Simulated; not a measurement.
## Electronic structure of KI in real space

Input

```
crystal:
  lattice:
    - [6.1440828087, 0.0, 0.0]
    - [0.0, 6.1440828087, 0.0]
    - [0.0, 0.0, 4.3380515977]
  atoms:
    - { symbol: K, position: [0.0, 0.0, 0.0] }
    - { symbol: K, position: [0.5, 0.5, 0.0] }
    - { symbol: I, position: [0.5, 0.0, 0.5137520455] }
    - { symbol: I, position: [0.0, 0.5, 0.4862479545] }
basis:
  ecutwfc: 420
kpoints:
  mp_grid: { grid: [4, 4, 6] }
hamiltonian:
  xc: pbe
scf:
  occupations: { method: fixed }
output:
  forces: true
  stress: true
  eigenvalues: true
  write_density: true
  write_potential: true
  elf: true
  volumetric_format: npy
relax:
  adjacent_minimum: "off"
  f_tol: 0.001
  max_steps: 60
  cell: { stress_tol: 0.01 }
```

Launched as:

```sh
dft run input.yaml --threads 1 --pin off --max-ram 2048MiB --backend cpu --events-out ev --progress --plain --runs-dir out
```

The fields are those of the relaxed geometry.

Space group Pm-3m; a structure generated by program, which may or may not match a known phase.

Method: DFT PBE, scalar-relativistic, plane waves, PAW.

The density is the valence pseudo-density of a PAW calculation; it isn't the true density close to the nuclei.

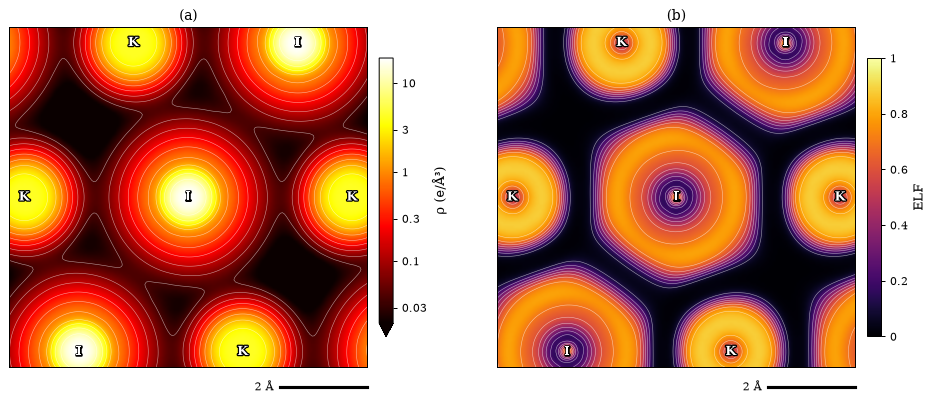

Figure 1. (a) valence charge density (pseudo); (b) ELF on the (111) plane of the calculation cell.

What does the map show?

Answer. The plane passes through K and I nuclei. K–I (3.76 Å): ρ at the midpoint is about 0.06 e/Å³, with its minimum of 0.04 e/Å³ about 1.6 Å from K; the ELF peaks at about 0.80 in the valence shell of I, 1.4 Å from its nucleus, and drops to about 0 between the two atoms; a largely ionic contact. Between the atoms the lowest density in this plane is 0.008 e/Å³. The features right at K lie inside the PAW spheres, where the map follows smoothed inner orbitals and isn't to be read closely.

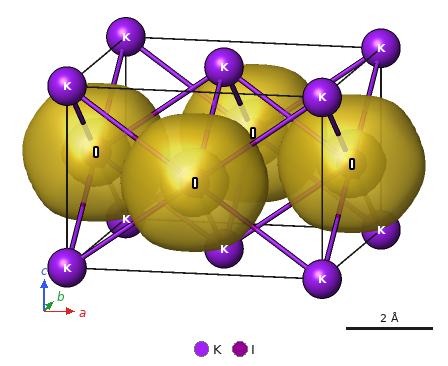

Figure 2. Isosurface of the ELF at 0.6 (yellow), seen slightly off an axis. Only the valence region is drawn (cores and ρ < 0.01 e/Å³ removed). Sticks mark near contacts.

What do the ELF domains correspond to?

Answer. The surface consists of two regions wrapped around I (the valence shell of each), counted in one cell of 4 atoms. Any copies at cell faces, edges or corners count once.

Metal or insulator at this level of theory?

Answer. It is gapped, with a Kohn–Sham gap of 3.2 eV on the k-point mesh, an upper bound to the gap of this method.

The PBE cell relaxation behind this (4 atoms in its input) needed 65 s on one thread of Arm Neoverse V1, with a peak memory of 0.43 GiB. The host was shared, and the program was a development build.
